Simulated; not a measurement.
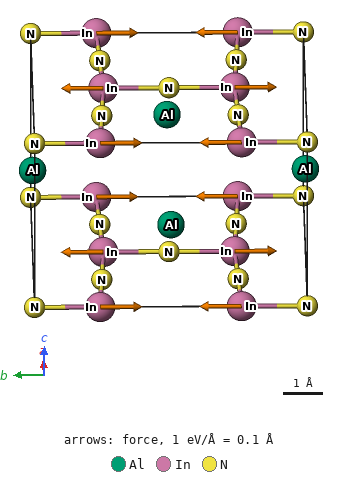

Starting geometry of crystalline AlIn2N3 (a generated structure, set up in Cmmm) (coarse preliminary run) with the computed forces as orange arrows. A ball-and-stick model of the conventional cell (2 times the calculation's cell), seen from a free direction. Lengths and directions refer to the drawn axes.

The calculation used DFT PBE, scalar-relativistic, plane waves, PAW. Set-up: plane-wave cutoff 420 eV; k-point mesh 4 × 4 × 4; occupations gaussian; smearing width 0.1 eV; collinear spin; cell and atoms relaxed; force threshold 0.04 eV/Å; at most 70 steps.

### What follows when this structure is relaxed?

It isn't relaxed: the largest force vector, on In atoms, is 10.97 eV/Å. Measured relative to the changing cell, the final displacements run against the starting forces (cosine between the two patterns −1.00). The largest moves relative to the cell, 0.84 Å, are those of In atoms. N and Al stay in place. Cell: a 6.982 → 7.154 Å (+2.5 %), b 7.030 → 11.917 Å (+69.5 %), c 4.620 → 3.288 Å (−28.8 %). Volume +23.6 %. Among the contacts that change: In–N 1.693 → 2.033 Å, In–N 1.747 → 2.023 Å. Among the angles between lasting bonds that change: N–In–N 175.7° → 124.2°, N–In–N 92.1° → 117.9°. The space group stays Cmmm (No. 65). Over 23 accepted moves (27 points after the start) the energy falls by 1517 meV per atom. The largest force component goes from 11 to 0.014 eV/Å. Pressure: 51.72 GPa at the start and −0.04 GPa at the end. The SCF was repeated 4 times at an unchanged geometry on a basis and grid sized afresh for the cell, which shifted the energy by 66.8 meV per atom at most. Cost: 7.4 min on 1 thread of Arm Neoverse V1, on a shared host, peak memory 0.48 GiB.
